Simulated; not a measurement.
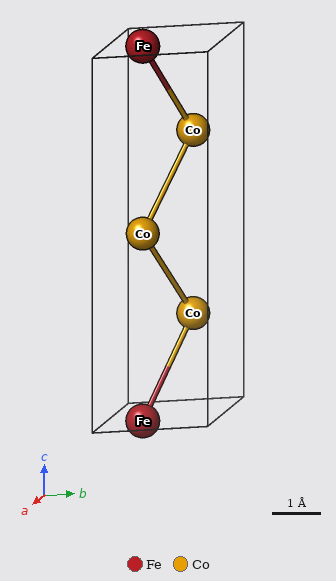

Normal modes of crystalline FeCo3 (a generated structure), space group P-6m2 (No. 187), at the zone centre. The picture is a ball-and-stick view of the cell of the calculation, seen slightly off an axis.

Level of theory: DFT PBE, scalar-relativistic, plane waves, PAW. (plane-wave cutoff 420 eV; k-point mesh 24 × 24 × 6; occupations gaussian; smearing width 0.2 eV; collinear spin)

The frequencies depend somewhat on the k-mesh and the smearing.

Q: Which optical modes does it have, at what frequencies, and is it stable there?

A: The calculation's cell holds 4 atoms, so there are 9 optical modes, in 6 levels. The optical modes span 2E′ + E″ + A₁′ + 2A₂″. No level is unstable.

```tsv
level	symmetry	frequency (cm⁻¹)	activity
1	E′	53	infrared- and Raman-active
2	E″	84	Raman-active
3	E′	127	infrared- and Raman-active
4	A₁′	215	Raman-active
5	A₂″	221	infrared-active
6	A₂″	275	infrared-active
```

The crystal is a metal, so free carriers screen the infrared response.

The displacement patterns (one member of each degenerate set):

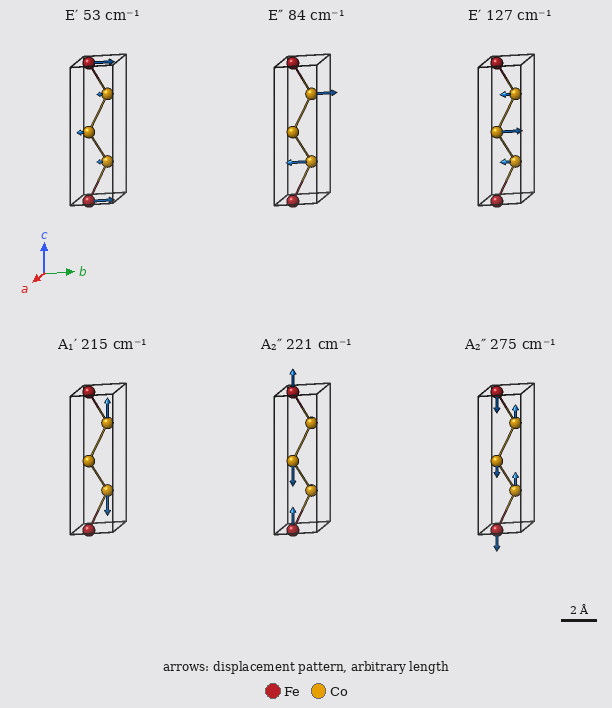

Time and hardware: the PBE phonon run behind this needed 16 min of wall time on 4 threads of Intel Xeon 6975P-C (Granite Rapids), with a peak memory of 5.8 GiB. Launch command: `dft run input.yaml --threads 4 --pin off --max-ram 8192MiB --backend cpu --events-out ev --progress --plain --runs-dir out`. The host was shared, so the time is rough. The program was a development build.
